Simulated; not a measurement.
ZnGa2Se4

```
Zn Ga Se
1.0
     7.16866    0.00000    0.00000
     0.00000    7.16866    0.00000
     0.00000    0.00000    5.87772
Zn Ga Se
2 4 8
Direct
  0.00000 0.00000 0.00000
  0.50000 0.50000 0.50000
  0.00000 0.50000 0.25000
  0.50000 0.00000 0.75000
  0.50000 0.00000 0.25000
  0.00000 0.50000 0.75000
  0.24870 0.24870 0.00000
  0.74870 0.74870 0.50000
  0.25130 0.25130 0.50000
  0.75130 0.75130 0.00000
  0.75130 0.24870 0.00000
  0.25130 0.74870 0.50000
  0.24870 0.75130 0.00000
  0.74870 0.25130 0.50000
```

Space group I4/mmm; a cell that goes back to a database of computed crystals (as listed there, or changed since), not necessarily the ambient phase; started from the ScTi2Ga4-139 prototype, which need not be the ambient phase.

Method: DFT, r2SCAN+rVV10, plane waves, PAW.

The density is the valence pseudo-density of a PAW calculation; it isn't the true density close to the nuclei.

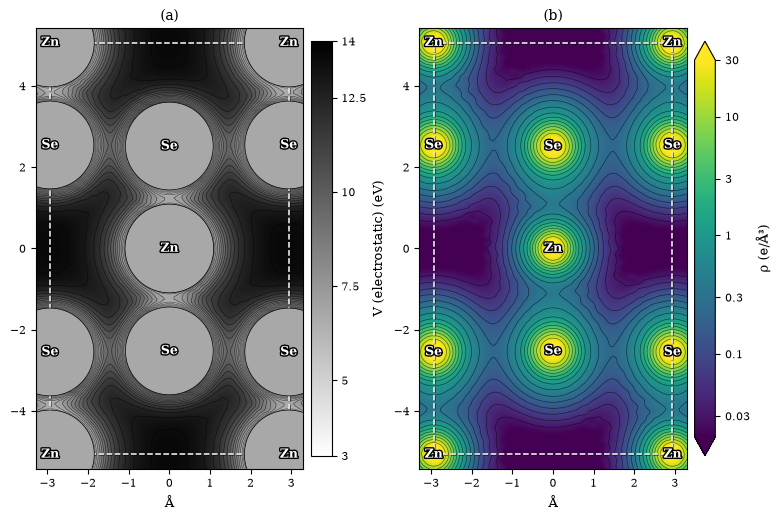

Figure 1. (a) electrostatic potential (local pseudopotential plus Hartree) felt by an electron; (b) valence electron density on the (11̄0) plane of the conventional cell. Grey discs cover the atomic cores in the potential map.

Q: Describe what can be read from this map.

A: The plane passes through Zn and Se nuclei. Zn–Se (2.52 Å): the density is about 0.43 e/Å³ at the midpoint. Between the atoms the lowest density in this plane is 0.01 e/Å³. Outside the cores the potential energy rises away from the atoms and is highest about 2.5 Å from the nearest atoms; its zero is arbitrary.

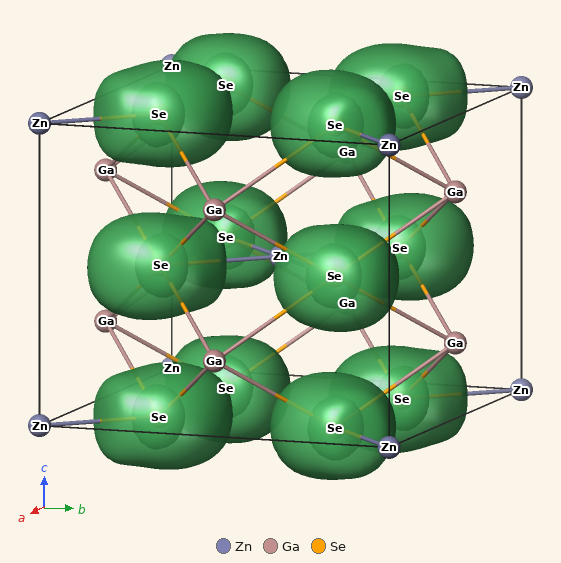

Figure 2. Isosurface of the electron localisation function at 0.65 (green), seen slightly off an axis. Only the valence region is drawn (cores and ρ < 0.01 e/Å³ removed). Sticks mark near contacts.

Q: Where are the electrons localised?

A: The surface consists of eight regions wrapped around Se (the valence shell of each), counted in one cell of 14 atoms. Any copies at cell faces, edges or corners count once. Profiles from the grid: Zn–Se (2.52 Å): the ELF is about 0.60 at the midpoint. Ga–Se (2.93 Å): the ELF is about 0.40 at the midpoint and 0.25 at its lowest between the atoms.

Time and hardware: the r2SCAN+rVV10 single point behind this (7 atoms in its input) took 17 s on 4 threads of Arm Neoverse V1, with a peak memory of 1.2 GiB. Command: `dft run input.yaml --threads 4 --pin off --max-ram 4608MiB --backend cpu --events-out ev --progress --plain --runs-dir out`. The host was shared, and the program was a development build.
